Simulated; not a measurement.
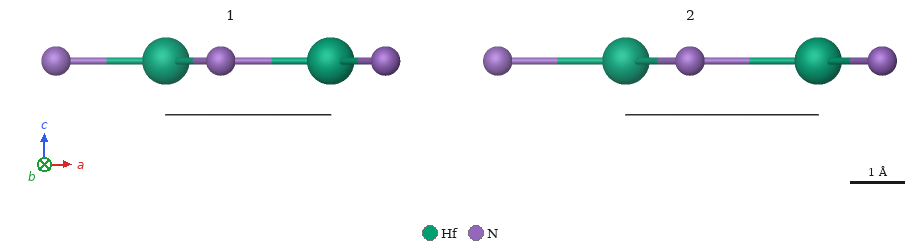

Two geometries of a free-standing layer of HfN (a generated structure, set up in P-6m2) (coarse preliminary run), drawn at one scale. One is the start of a relaxation, the other its converged end. The picture is a ball-and-stick view of the 1 × 2 repeat of the cell, outlined in the plane, without the vacuum, seen along the b axis.

All numbers below come from DFT PBE, scalar-relativistic, plane waves, PAW. (plane-wave cutoff 420 eV; k-point mesh 6 × 6 × 1; occupations gaussian; smearing width 0.1 eV; no spin polarisation; cell and atoms relaxed; force threshold 0.04 eV/Å; at most 70 steps)

**Which of the two is the end point?**

Structure 1 is the relaxed one. No atom moves by more than 0.005 Å relative to the cell and the layer's centre. In the plane the drawn cell goes a 4.120 → 3.530 Å (−14.3 %), b 8.241 → 7.061 Å (−14.3 %). Some distances before and after: Hf–N 2.379 → 2.038 Å. The energy falls by 1184 meV per atom in 4 accepted moves (5 points after the start). All forces vanish by symmetry, so only the cell relaxes. At 1 point the geometry stayed and the basis and grid were re-selected for the new cell (energy shift of 2.8 meV per atom at most each time). The program noted that it reset the height of the cell.

Limits of the set-up: the cell has an odd number of electrons but was run without spin polarisation; an odd number of electrons was run without spin polarisation, which fails if the electron would localise.

Time and hardware: the PBE cell relaxation behind this (2 atoms in its input) took 46 s of wall time on one thread of AMD EPYC 7R43 (Zen 3), with a peak memory of 0.52 GiB. Launch command: `dft run input.yaml --threads 1 --pin off --max-ram 2048MiB --backend cpu --events-out ev --progress --plain --runs-dir out`. The host was shared with other jobs. The program was a development build.
